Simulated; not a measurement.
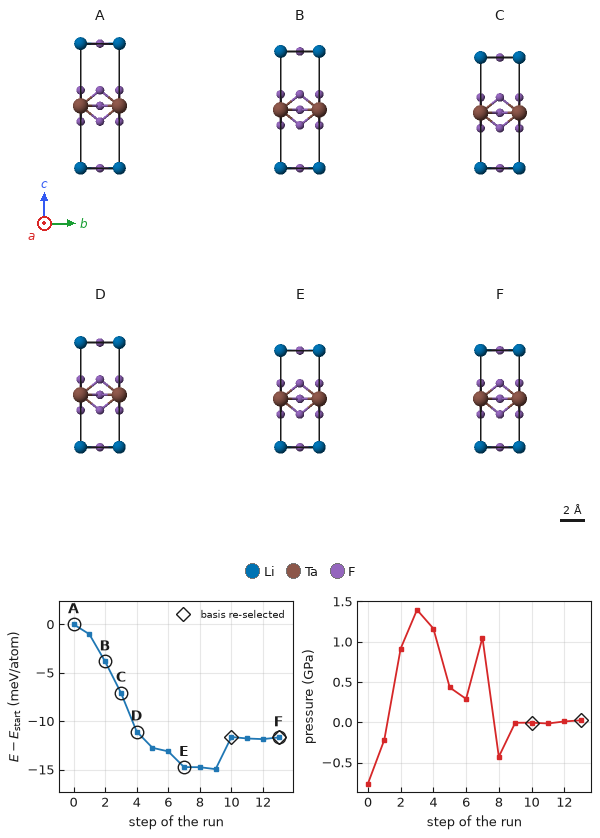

Frames of a relaxation of crystalline LiTaF$_{6}$ (built on the AlSiNi6-123 type type), marked on the history of the run. A ball-and-stick model of the cell of the calculation, seen along the a axis.

Level of theory: DFT, r2SCAN+rVV10, plane waves, PAW.

The input:
```yaml
crystal:
  lattice:
    - [3.3263402218, 0.0, 0.0]
    - [0.0, 3.3263402218, 0.0]
    - [0.0, 0.0, 10.7037329993]
  atoms:
    - { symbol: Li, position: [0.0, 0.0, 0.0] }
    - { symbol: Ta, position: [0.0, 0.0, 0.5] }
    - { symbol: F, position: [0.5, 0.5, 0.0] }
    - { symbol: F, position: [0.5, 0.5, 0.5] }
    - { symbol: F, position: [0.5, 0.0, 0.3741429736] }
    - { symbol: F, position: [0.5, 0.0, 0.6258570264] }
    - { symbol: F, position: [0.0, 0.5, 0.3741429736] }
    - { symbol: F, position: [0.0, 0.5, 0.6258570264] }
kpoints:
  mp_grid: { grid: [8, 8, 2] }
hamiltonian:
  xc: r2scan
  dispersion: rvv10
scf:
  occupations: { method: fermi_dirac, width: 0.03 }
relax:
  f_tol: 0.01
  cell: {}
  max_steps: 120
output:
  write_density: true
  write_potential: true
  elf: true
  volumetric_format: npy
```

Command:
```bash
dft run input.yaml --threads 4 --pin off --max-ram 4608MiB --backend cpu --events-out ev --progress --plain --runs-dir out
```

Q: What happens along the run?

A: The largest moves relative to the cell, 0.30 Å, are those of F5, F6, F7 and F8. F5 goes along −c. Ta and Li stay in place. The volume changes by −22.6 %, with a = b 3.326 → 3.319 Å (−0.2 %), c 10.704 → 8.319 Å (−22.3 %). Some distances before and after: Ta2–Ta2 3.326 → 3.319 Å, Li1–F3 2.352 → 2.347 Å, Ta2–F4 2.352 → 2.347 Å, Ta2–F5 2.140 → 2.136 Å. The space group stays P4/mmm (No. 123). The energy falls by 11.7 meV per atom in 11 accepted moves (13 points after the start). Largest force component: 0.11 eV/Å at the start, 0.00087 eV/Å at the end. The pressure goes from −0.76 to 0.02 GPa. The SCF was repeated twice at an unchanged geometry on a basis and grid sized afresh for the cell, which shifted the energy by 3.3 meV per atom at most. Cost: 120 s on 4 threads of AMD EPYC 7R43 64-Core Processor (Zen 3), on a shared host, peak memory 0.93 GiB. Energy changes below include the shifts from bases selected anew. From step 0 to 2: F atoms move most (0.07 Å), volume −6.7 %, energy −3.8 meV per atom. From step 2 to 3: F atoms move most (0.06 Å), volume −5.2 %, energy −3.2 meV per atom. From step 3 to 4: F atoms move most (0.07 Å), volume −5.3 %, energy −4.0 meV per atom. From step 4 to 7: F atoms move most (0.11 Å), volume −7.9 %, energy −3.7 meV per atom. From step 7 to 13: volume +0.3 %, energy +3.1 meV per atom.
